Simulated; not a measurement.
# Geometry relaxation of AlN (part 2 of 2)

AlN (2 atoms in the cell); DFT, r2SCAN, dispersion d3bjatm, plane waves, PAW, no spin polarisation; cutoff 500 eV, 15×15×15 k-mesh, Fermi–Dirac smearing of 0.08 eV. The structure was built on a prototype by a generator; it need not be a known phase.

**Log, continued**
```
SCF iter   1: F=—  HF=-928.656150 eV  |F-HF|=—  |Δ(HF+E_count)|=         —  Δρ=1.85e-4  dr2=8.05e-6  dr2_τ=3.82e-6  ethr=1.01e-7  ⟨swp⟩=1.0  Hψ=6995  notcnv=0
automatic band count: iteration 1 solves 7 bands in place of 8: the levels show a gap, and the empty bands left out lie too high to hold charge; the band table lists the bands solved (type scf.n_extra_bands for more)
preconditioner: auto → none  [insulator: Δε(μ)=4.013 eV  Ē_g=15.622 eV  σ=0.080 eV  W_gap=1.00  n_scr=0 (ndim 2)  ℏωp=23.1 eV  f_vac=0.000  D(μ)=0.00/eV (n_scr^D=0)  ε∞_Penn≈3.2]
SCF iter   2: F=—  HF=-928.656152 eV  |F-HF|=—  |Δ(HF+E_count)|=   1.80e-6  Δρ=1.68e-4  dr2=6.86e-6  dr2_τ=6.48e-8  ethr=1.01e-7  ⟨swp⟩=1.0  Hψ=840  notcnv=0  κ⁻¹=1.0e0(r=1)
SCF iter   3: F=—  HF=-928.656150 eV  |F-HF|=—  |Δ(HF+E_count)|=   1.56e-6  Δρ=5.18e-5  dr2=6.57e-7  dr2_τ=3.38e-8  ethr=8.58e-8  ⟨swp⟩=2.0  Hψ=1221  notcnv=0  κ⁻¹=6.4e-1(r=2)
SCF iter   4: F=—  HF=-928.656150 eV  |F-HF|=—  |Δ(HF+E_count)|=   2.83e-8  Δρ=3.87e-5  dr2=1.57e-7  dr2_τ=1.40e-8  ethr=8.22e-9  ⟨swp⟩=2.5  Hψ=1207  notcnv=0  κ⁻¹=6.8e-3(r=2)
SCF iter   5: F=—  HF=-928.656150 eV  |F-HF|=—  |Δ(HF+E_count)|=   1.39e-8  Δρ=3.64e-5  dr2=1.35e-7  dr2_τ=1.25e-8  ethr=1.05e-9  ⟨swp⟩=3.0  Hψ=2138  notcnv=0  κ⁻¹=1.9e-3(r=2)
SCF iter   6: F=-928.656150 eV  HF=-928.656150 eV  |F-HF|=1.48e-9  |Δ(HF+E_count)|=   8.53e-8  Δρ=5.11e-6  dr2=2.38e-9  dr2_τ=2.93e-10  ethr=1.05e-9  ⟨swp⟩=2.0  Hψ=3000  notcnv=0
SCF 4 converged in 6 iterations: F = -928.656150 eV  dr2 = 2.38e-9
relax step   4: F+E_penalty+E_count = -928.65615046 eV  Δ(F+E_penalty+E_count) = -5.784e-6 eV  max|allowed force component| = 1.388e-16 eV/Å  Δτ_max = 0.0000 Å  P = +0.006 GPa  Ω = 20.719 Å³  energy of the carried Pulay correction = -1.919e-4 eV  (6 SCF iters, dr2 threshold 8.41e-8 eV, accepted)
Initial wavefunctions: pseudopotential atomic-orbital guess (no wavefunctions were taken with the density)
iter 1 solved again at ethr=2.76e-8 eV; its pass at ethr=3.10e-3 eV (dr2=2.21e-6 eV) is discarded
SCF iter   1: F=—  HF=-928.656322 eV  |F-HF|=—  |Δ(HF+E_count)|=         —  Δρ=7.97e-5  dr2=7.63e-8  dr2_τ=1.77e-7  ethr=2.76e-8  ⟨swp⟩=3.0  Hψ=9863  notcnv=0
preconditioner: auto → none  [insulator: Δε(μ)=4.015 eV  Ē_g=16.573 eV  σ=0.080 eV  W_gap=1.00  n_scr=0 (ndim 2)  ℏωp=23.1 eV  f_vac=0.000  D(μ)=0.00/eV (n_scr^D=0)  ε∞_Penn≈2.9]
SCF iter   2: F=—  HF=-928.656323 eV  |F-HF|=—  |Δ(HF+E_count)|=   8.94e-7  Δρ=7.57e-5  dr2=6.84e-8  dr2_τ=2.81e-7  ethr=9.54e-10  ⟨swp⟩=2.0  Hψ=1400  notcnv=0  κ⁻¹=1.0e0(r=1)
SCF iter   3: F=—  HF=-928.656326 eV  |F-HF|=—  |Δ(HF+E_count)|=   2.14e-6  Δρ=4.31e-5  dr2=2.22e-8  dr2_τ=9.26e-8  ethr=8.55e-10  ⟨swp⟩=2.4  Hψ=1364  notcnv=0  κ⁻¹=1.8e-1(r=2)
SCF iter   4: F=—  HF=-928.656327 eV  |F-HF|=—  |Δ(HF+E_count)|=   1.10e-6  Δρ=5.94e-6  dr2=2.96e-9  dr2_τ=6.90e-10  ethr=2.77e-10  ⟨swp⟩=2.0  Hψ=1440  notcnv=0  κ⁻¹=4.7e-3(r=2)
SCF iter   5: F=—  HF=-928.656327 eV  |F-HF|=—  |Δ(HF+E_count)|=   5.55e-9  Δρ=4.93e-6  dr2=2.22e-9  dr2_τ=3.22e-10  ethr=3.69e-11  ⟨swp⟩=1.0  Hψ=960  notcnv=0  κ⁻¹=1.0e-3(r=2)
SCF iter   6: F=—  HF=-928.656327 eV  |F-HF|=—  |Δ(HF+E_count)|=   4.90e-9  Δρ=1.75e-6  dr2=1.87e-10  dr2_τ=3.38e-11  ethr=2.78e-11  ⟨swp⟩=2.2  Hψ=1358  notcnv=0  κ⁻¹=1.9e-2(r=2)
SCF iter   7: F=—  HF=-928.656327 eV  |F-HF|=—  |Δ(HF+E_count)|=  2.39e-10  Δρ=1.64e-6  dr2=1.69e-10  dr2_τ=2.63e-11  ethr=2.34e-12  ⟨swp⟩=1.0  Hψ=960  notcnv=0  κ⁻¹=5.2e-4(r=2)
SCF iter   8: F=—  HF=-928.656327 eV  |F-HF|=—  |Δ(HF+E_count)|=  6.61e-10  Δρ=1.09e-6  dr2=4.71e-11  dr2_τ=2.70e-11  ethr=2.12e-12  ⟨swp⟩=2.2  Hψ=1307  notcnv=0  κ⁻¹=9.5e-3(r=2)
SCF iter   9: F=—  HF=-928.656327 eV  |F-HF|=—  |Δ(HF+E_count)|=  8.50e-11  Δρ=1.06e-6  dr2=3.14e-11  dr2_τ=3.62e-11  ethr=1.00e-12  ⟨swp⟩=4.4  Hψ=2932  notcnv=0  κ⁻¹=2.8e-3(r=2)
SCF iter  10: F=-928.656327 eV  HF=-928.656327 eV  |F-HF|=3.62e-11  |Δ(HF+E_count)|=  2.99e-10  Δρ=4.08e-7  dr2=7.31e-12  dr2_τ=4.06e-12  ethr=1.00e-12  ⟨swp⟩=4.0  Hψ=3673  notcnv=0
SCF 5 converged in 10 iterations: F = -928.656327 eV  dr2 = 7.31e-12
relax step   5: F+E_penalty+E_count = -928.65632663 eV  Δ(F+E_penalty+E_count) = -1.762e-4 eV  max|allowed force component| = 1.469e-16 eV/Å  Δτ_max = 0.0000 Å  P = +0.001 GPa  Ω = 20.719 Å³  stress off target by 1.10e-3 GPa  SCF on the basis re-selected at this cell (its energy is not comparable with the rows above)  (10 SCF iters)
```

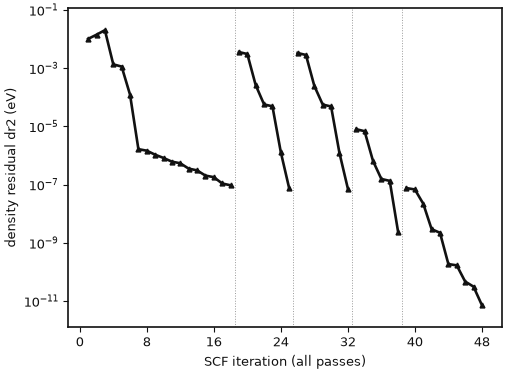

Fig. 1: Convergence of the self-consistent field: density residual dr2 against the SCF iteration. The dotted lines part the SCF passes of the relaxation: geometry steps, rejected trials and re-solves on a re-selected basis. The 5 passes take 6 to 18 iterations each, 48 in all.

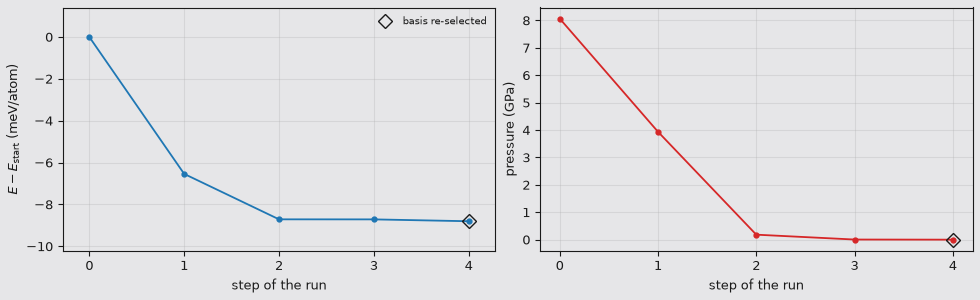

Fig. 2: Progress of the relaxation, step by step (the first geometry is step 0 here and step 1 in the log).

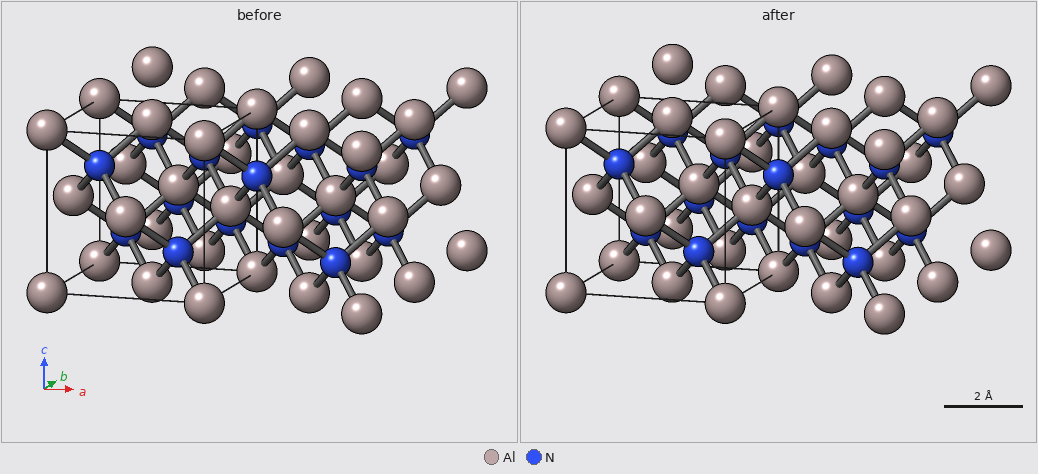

Fig. 3: Before (left) and after (right) the relaxation, at one scale (ball-and-stick view of the cell 4 times as large as that of the calculation, set on its symmetry axes, repeated 2 × 2 × 1, seen slightly off an axis). The atoms keep their places relative to the cell (all moves are under 0.005 Å). The volume changes by +3.6 %, with a = b = c 4.309 → 4.360 Å (+1.2 %). Among the contacts that change: Al1–N2 1.866 → 1.888 Å. The space group stays F-43m (No. 216). The energy falls by 8.7 meV per atom in 3 geometry steps. All forces vanish by symmetry, so only the cell relaxes. Pressure: 8.07 GPa at the start and 0.00 GPa at the end. A last SCF at the same geometry on a re-selected plane-wave basis shifts the energy by −0.1 meV per atom. (Atoms are counted from 1 in the order of the input.)

```
basis re-selected at this cell: Δ(F+E_penalty+E_count) = -1.762e-4 eV, ΔP = -0.005 GPa vs the last step (what re-selecting the basis moved, of the pressure what is left beyond the Pulay correction that the steps carried, after the strain that the cell walked since its last selection, with what the two solves' SCF thresholds leave and, on support functions, any second-order correction that the steps lacked; it is no measure of the basis error at this ecutwfc). This SCF's stress stands 1.10e-3 GPa from its target on what of the cell is left free (relax.cell.stress_tol is 5.00e-2 GPa) and its largest allowed force component is 1.47e-16 eV/Å (relax.f_tol is 5.00e-3 eV/Å): within both
SCF converged after 10 iterations
Stability not checked: this state was not tested for a lower state beside it, because the mixer in use, unlike msr1, does not test its closes by its own steps (another_mixer; see scf.mixing.algorithm and scf.lower_state_search)
Free energy (F): -928.656327 eV
Harris-Foulkes:  -928.656327 eV  (|F-HF|=3.62e-11)
Internal energy: -928.656327 eV  (E = F + TS)
E sigma→0 (E₀):  -928.656327 eV
Fermi energy:    8.864318 eV
--- Per-component energies (eV) ---
  E_band       = 11.869357
  E_kinetic    = 160.768662
  E_local      = -222.945902  (includes V_loc(G=0)·N_el)
  E_nonlocal   = 54.380767
  E_hartree    = 78.039292
  E_xc         = -98.919073
  E_vxc        = -119.232170  (∫ρ·V_xc dr)
  E_paw        = -602.516210  (= ΣΔE_a)
  E_vpaw       = -23.574994  (= ΣTr[D̂ρ^β])
  E_aug_tail   = 0.000015  (compensation charges beyond the density's cutoff)
  E_vtau       = 6.394420  (kinetic-family band-sum trace: ∫τ·v_τ [+ j·A + Jᵃ·Aᵃ] dr)
  E_ewald      = -297.154444
  E_disp       = -0.219761  (pairwise vdW)
  E_core_change = -0.089673  (= ΣΔE_core)
  E_smearing   = -0.000000  (= −TS)
  E_closure    = -0.000000  (closes the sum)
  Σ components = -928.656327   (vs F -928.656327, Δ=0.00e0)
--- Forces (eV/Å), atoms counted from 1 ---
  atom   1  Al     0.00000000    -0.00000000    -0.00000000
  atom   2  N     -0.00000000     0.00000000     0.00000000
  max |Σ_I F_I| component: 9.48e-17 eV/Å
--- Stress (GPa, compression-positive) ---
        0.001104      -0.000000      -0.000000
       -0.000000       0.001104       0.000000
       -0.000000       0.000000       0.001104
  P = ⅓ Tr σ = 0.0011 GPa (0.011 kbar)
--- Relaxed structure (4 steps of the walk, 4 accepted, 1 SCFs on fresh bases) ---
  F+E_penalty+E_count = -928.65632663 eV   max|allowed force component| = 1.469e-16 eV/Å   (the final SCF, on the basis selected at the relaxed cell)
  cell:  # Å, volume = 20.7189 Å³
    - [1.4139657391285263e-33, 2.1799446927466297, 2.1799446927466297]
    - [2.1799446927466297, -1.36938123384069e-34, 2.1799446927466297]
    - [2.1799446927466297, 2.1799446927466297, 1.2515507555799793e-33]
  atoms:
    - { symbol: Al, position: [-1.6016380072741018e-34, -4.842161417340309e-35, 2.421080708670154e-34] }
    - { symbol: N, position: [0.25, 0.25, 0.25] }
```

**Trajectory as extended XYZ (Å, eV, eV/Å), 5 frames, from step=1 to step=5**
```
2
Lattice="0.0000 2.1544 2.1544 2.1544 0.0000 2.1544 2.1544 2.1544 0.0000" Properties=species:S:1:pos:R:3:forces:R:3 step=1 energy=-928.63873 pressure_GPa=8.07
Al    0.0000    0.0000    0.0000    0.0000   0.0000   0.0000
N     1.0772    1.0772    1.0772    0.0000   0.0000   0.0000
2
Lattice="0.0000 2.1670 2.1670 2.1670 0.0000 2.1670 2.1670 2.1670 0.0000" Properties=species:S:1:pos:R:3:forces:R:3 step=2 energy=-928.65180 pressure_GPa=3.94
Al    0.0000    0.0000    0.0000    0.0000   0.0000   0.0000
N     1.0835    1.0835    1.0835    0.0000   0.0000   0.0000
2
Lattice="0.0000 2.1793 2.1793 2.1793 0.0000 2.1793 2.1793 2.1793 0.0000" Properties=species:S:1:pos:R:3:forces:R:3 step=3 energy=-928.65615 pressure_GPa=0.18
Al    0.0000    0.0000    0.0000    0.0000   0.0000   0.0000
N     1.0897    1.0897    1.0897    0.0000   0.0000   0.0000
2
Lattice="0.0000 2.1799 2.1799 2.1799 0.0000 2.1799 2.1799 2.1799 0.0000" Properties=species:S:1:pos:R:3:forces:R:3 step=4 energy=-928.65615 pressure_GPa=0.01
Al    0.0000    0.0000    0.0000    0.0000   0.0000   0.0000
N     1.0900    1.0900    1.0900    0.0000   0.0000   0.0000
2
Lattice="0.0000 2.1799 2.1799 2.1799 0.0000 2.1799 2.1799 2.1799 0.0000" Properties=species:S:1:pos:R:3:forces:R:3 step=5 energy=-928.65633 pressure_GPa=0.00
Al    0.0000    0.0000    0.0000    0.0000   0.0000   0.0000
N     1.0900    1.0900    1.0900    0.0000   0.0000   0.0000
```

The run was set up as follows.

**The input**
```yaml
crystal:
  lattice:
    - [0.0, 2.15443469, 2.15443469]
    - [2.15443469, 0.0, 2.15443469]
    - [2.15443469, 2.15443469, 0.0]
  atoms:
    - { symbol: Al, position: [0.0, 0.0, 0.0] }
    - { symbol: "N", position: [0.25, 0.25, 0.25] }
kpoints:
  mp_grid: { grid: [15, 15, 15] }
scf:
  occupations: { method: fermi_dirac, width: 0.08 }
  mixing: { algorithm: broyden, beta: 0.05, ndim: 2 }
hamiltonian:
  xc: r2scan
  pseudopotentials: { kind: paw }
  dispersion: d3bjatm
output:
  forces: true
  stress: true
relax:
  f_tol: 0.005
  max_steps: 40
  cell: {}
```

Run as:
```bash
dft run input.yaml --threads 1 --pin off --max-ram 2048MiB --backend cpu --events-out ev --progress --plain --runs-dir out
```

**Summary**

- outcome: converged
- space group (tolerance 0.01 Å): F-43m (216)
- electrons treated: 8
- free energy: −928.6563 eV
- Fermi energy: 8.864 eV
- pressure: 0.00 GPa
- final volume: 20.72 Å³
- largest force (length of the vector) at the end: under 0.001 eV/Å
- final cell: a = 3.083 Å, b = 3.083 Å, c = 3.083 Å, α = 60.00°, β = 60.00°, γ = 60.00°
- hardware: 1 thread of Arm Neoverse V1, 24 GiB of memory available, shared host
- wall time: 28 s
- peak memory: 0.37 GiB

**Notes**

Settings noted for this run: scf.mixing.algorithm = "broyden", scf.mixing.beta = 0.05, scf.mixing.ndim = 2, hamiltonian.dispersion = "d3bjatm".
